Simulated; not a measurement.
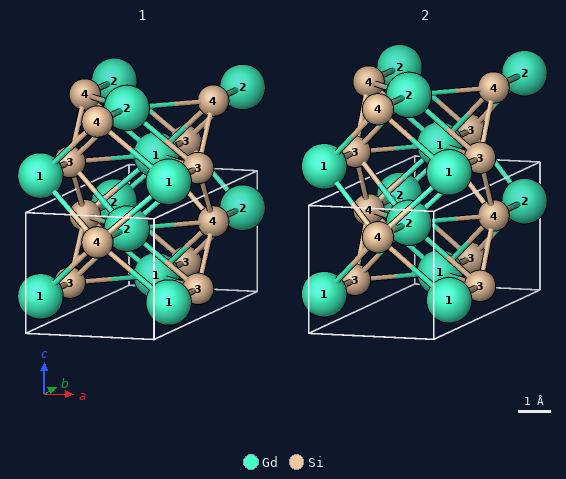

Two geometries of solid GdSi (built on the CrB type), drawn at one scale. One is the start of a relaxation, the other its converged end. A ball-and-stick model of the conventional cell (2 times the calculation's cell), repeated 1 × 1 × 2 with one cell outlined, seen slightly off an axis. Lengths and directions refer to the drawn axes.

All numbers below come from DFT PBEsol, scalar-relativistic, plane waves, PAW. Settings: plane-wave cutoff 420 eV; k-point mesh 10 × 10 × 8; occupations gaussian; smearing width 0.05 eV; collinear spin; cell and atoms relaxed; force threshold 0.01 eV/Å; at most 60 steps.

**Which of the two is the end point?**

Structure 1 is the relaxed one. After 5 accepted moves (6 points after the start) the energy has fallen by 51.0 meV per atom. The largest force component goes from 0.46 to 0.0045 eV/Å. The pressure goes from −4.72 to −0.01 GPa. The SCF was repeated once at an unchanged geometry on a basis and grid sized afresh for the cell, which shifted the energy by 0.2 meV per atom at most. The largest moves relative to the cell, 0.097 Å, are those of Si3 and Si4. Si3 goes along −b. By element the largest moves are Si 0.097 Å, Gd 0.032 Å. Cell: a 4.126 → 4.233 Å (+2.6 %), b 10.903 → 10.605 Å (−2.7 %), c 4.066 → 3.837 Å (−5.6 %). Volume −5.8 %. Near-neighbour distances that change, for instance: Gd1–Gd2 3.764 → 3.576 Å, Gd1–Si3 3.170 → 3.018 Å, Gd1–Si4 3.029 → 2.949 Å, Gd1–Si3 (another image) 3.076 → 3.114 Å. The space group stays Cmcm (No. 63).

The PBEsol cell relaxation behind this (4 atoms in its input) needed 2.1 min (wall time) on 4 threads of Arm Neoverse V2, with a peak memory of 0.96 GiB. Launch command: `dft run input.yaml --threads 4 --pin off --max-ram 8192MiB --backend cpu --events-out ev --progress --plain --runs-dir out`. The host was shared, so the time is rough. The program was a development build.
